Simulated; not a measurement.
Al₄₇N₄₈: several calculations on one system

**1. Relaxation**

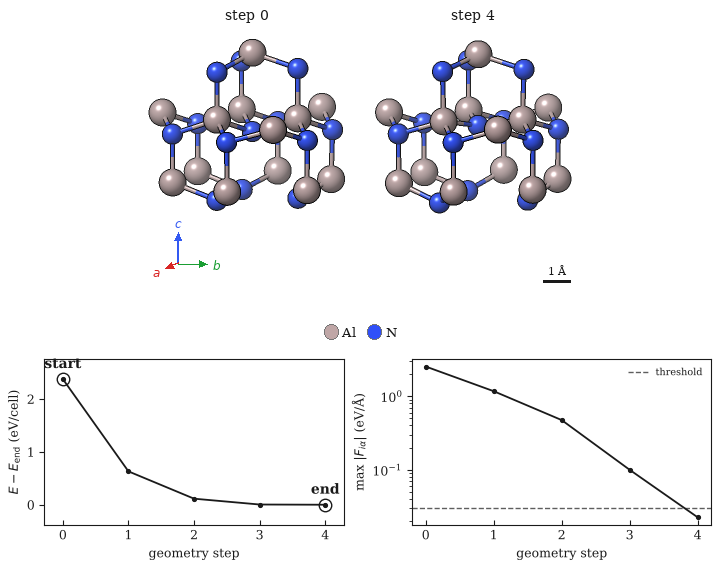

First and last geometry of a relaxation of a defect cell of composition Al₄₇N₄₈ (cell charge −2), with the history of the run. A ball-and-stick model of the atoms within 4.2 Å of the atom that moves most (axes of the cell of the calculation (origin shifted)), seen slightly off an axis.

Level of theory: DFT, PBEsol, PAW, plane waves. (plane-wave cutoff 420 eV; k-point mesh 1 × 1 × 1; mesh shifted by (0.25, 0.25, 0.25); collinear spin; atoms relaxed in a fixed cell; force threshold 0.03 eV/Å; at most 80 steps)

Read the history and describe the run.

Answer. It converged. Over 4 geometry steps the energy falls by 2.377 eV per cell of the calculation. Largest force component: 2.5 eV/Å at the start, 0.023 eV/Å at the end. The largest move is that of an N atom, 0.24 Å along +c. By element the largest moves are N 0.24 Å, Al 0.07 Å. The lattice vectors keep their values. Near-neighbour distances that change, for instance: Al–N 1.923 → 1.814 Å, Al–N 1.900 → 1.808 Å, Al–N 1.846 → 1.931 Å, Al–N 1.884 → 1.802 Å. Bond angles that change, for instance: Al–N–Al 108.2° → 117.2°, N–Al–N 110.6° → 102.1°, N–Al–N 107.6° → 115.0°.

Limits of the set-up: the cell is charged, on a uniform background, and energies carry no finite-size correction.

**2. Relaxation**

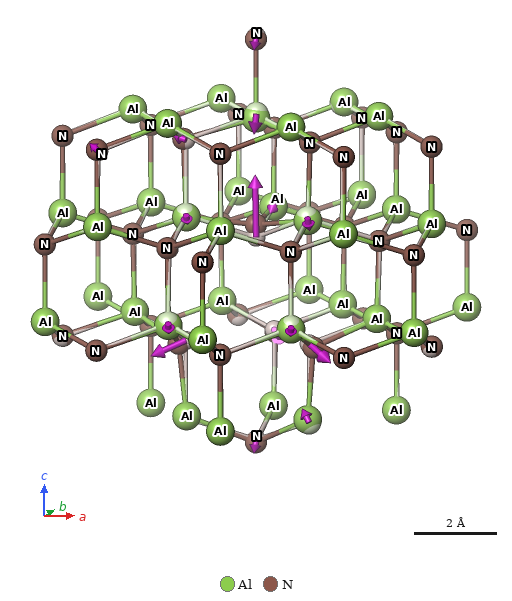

A relaxation of a defect cell of composition Al47N48 (cell charge −3). The starting structure is drawn faded, the final one solid; purple arrows show the displacements, 5 times their true length.

The picture is a ball-and-stick view of the atoms within 5.8 Å of the atom that moves most (axes of the cell of the calculation (origin shifted)), seen slightly off an axis.

These are results of DFT, PBEsol, PAW, plane waves, not measurements. Set-up: plane-wave cutoff 420 eV; k-point mesh 1 × 1 × 1; mesh shifted by (0.25, 0.25, 0.25); no spin polarisation; atoms relaxed in a fixed cell; force threshold 0.03 eV/Å; at most 80 steps.

**Atoms of which element are displaced furthest, and by how much?**

Nitrogen: up to 0.31 Å, against 0.10 Å for aluminium.

**Describe the change and its energy.**

Over 4 geometry steps the energy falls by 3.247 eV per cell of the calculation. Largest force component: 3.3 eV/Å at the start, 0.027 eV/Å at the end. The atom that moves furthest is an N atom (0.31 Å along +c). By element the largest moves are N 0.31 Å, Al 0.10 Å. The cell doesn't change. Near-neighbour distances that change, for instance: Al–N 1.947 → 1.808 Å, Al–N 1.923 → 1.793 Å, Al–N 1.895 → 1.794 Å, Al–N 1.846 → 1.939 Å. Among the angles between lasting bonds that change: N–Al–N 110.6° → 100.1°, Al–N–Al 108.2° → 118.0°, N–Al–N 108.8° → 100.1°. Cost: 3.9 s on 1 × NVIDIA GB200 with 8 threads of Arm Neoverse-V2, peak memory 1.9 GiB.

Limits of the set-up: the cell is charged, on a uniform background, and energies carry no finite-size correction.

**3. Defect**

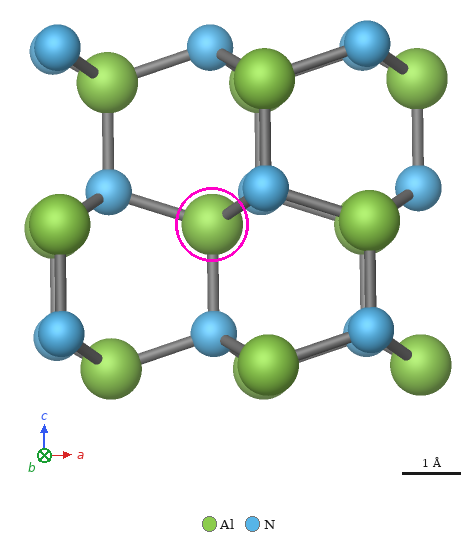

Perfect AlN. The picture is a ball-and-stick view of the atoms within 4.6 Å of one point, in a slice 5.0 Å thick across the line of sight, seen along the b axis.

Computed with DFT, PBEsol, PAW, plane waves. Set-up: plane-wave cutoff 420 eV; k-point mesh 1 × 1 × 1; mesh shifted by (0.25, 0.25, 0.25); collinear spin. Fermi-Dirac smearing of 0.01 eV. The axes drawn are those of the host's conventional cell.

An aluminium atom is taken out (a vacancy) at the ringed place, in charge state 0. The supercell has 96 sites, and the atoms are relaxed at the host's cell.

**Predict the relaxed surroundings of the defect.**

Around the empty Al site the host had 4 N at 1.89 to 1.90 Å; after relaxation the nearest atoms are 4 N at 2.08 to 2.11 Å. Of the host's atoms, a nitrogen atom moves furthest from its site, by 0.20 Å. The cell's net moment is 3.00 μB.

The relaxed defect, seen from the same direction:

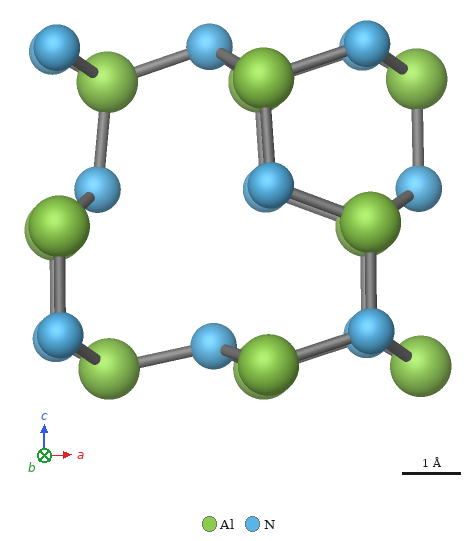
